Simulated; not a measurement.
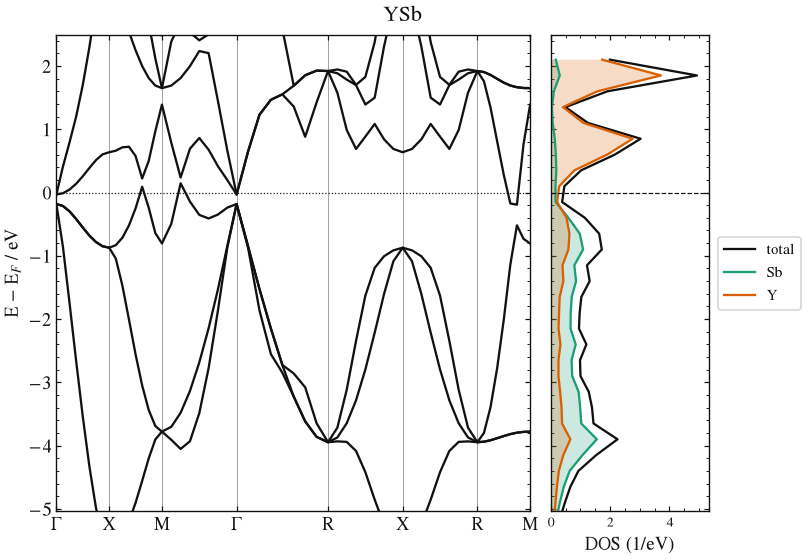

Write a caption that states what the plot shows.

Band structure and density of states of YSb, space group Pm-3m (No. 221), 2 atoms in the cell, a structure borrowed from another compound. Level of theory: DFT with PBE, PAW plane waves, Ueff = 4.33 eV on Y d, no spin polarisation, 9×9×9 k mesh, 420 eV cutoff, Fermi-Dirac smearing of 0.1 eV. Energies are counted from the Fermi level. The path runs straight from each named point to the next. The partial curves are projected on Löwdin-orthogonalised atomic shells.

A metal: bands cross the Fermi level along this path. The last band that the electron count would fill rises to 0.15 eV above the Fermi level between M and Γ, leaving holes there, and the next band dips to 0.19 eV below it between R and M, holding electrons: an overlap of 0.34 eV, small enough to call it a semimetal. At R the nearest levels lie 3.95 eV below and 1.92 eV above the Fermi level. The density of states at the Fermi level isn't well fixed here: it changes fast, and within 0.3 eV it runs from 0.38 to 0.91 per eV and cell.

The structure was built from a prototype or by substitution, so it need not be a known phase. The cell is at 7 GPa in this functional.

Cost: the run behind this (2 atoms in its input) took 8.8 s of wall time on one thread (processor not recorded). The program was a development build.
